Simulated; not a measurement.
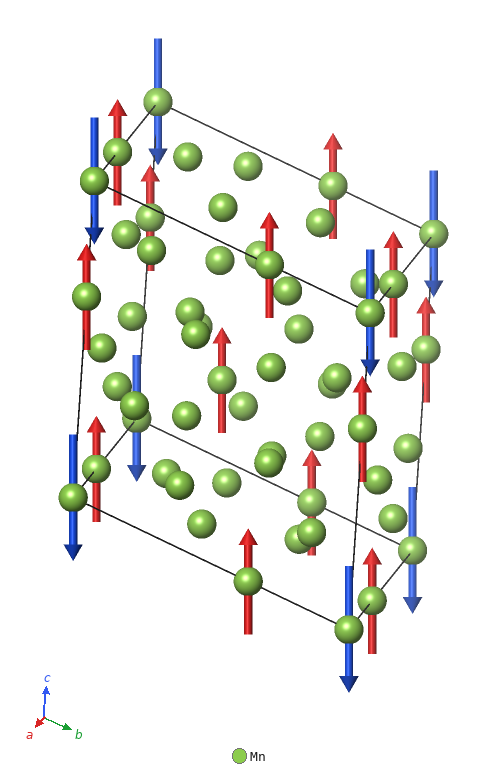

The figure gives a spheres-only picture of the atoms, viewed slightly off an axis. One simulation cell is framed, with atoms on its boundary repeated. Arrows are the site magnetic moments above 0.25 μB; longer means larger, and red and blue are up and down (without spin-orbit coupling the axis itself is arbitrary).

This is the state reached for Mn. Method: DFT PBEsol, scalar-relativistic, plane waves, PAW; an energy cutoff of 600 eV, a 4×4×4 k-point grid, Gaussian smearing of 0.05 eV, collinear spins.

### Classify the order and state the moments.

Ferrimagnetic (within this cell). Site moments: 4 Mn +1.5 μB and 1 Mn −2.4 μB. The net spin moment of the whole cell is 1.5 μB, including what lies between the atoms and on sites without an arrow.

Origin of the cell: a structure type known for this element. What is shown is the relaxed result from DFT PBEsol, scalar-relativistic, plane waves, PAW.
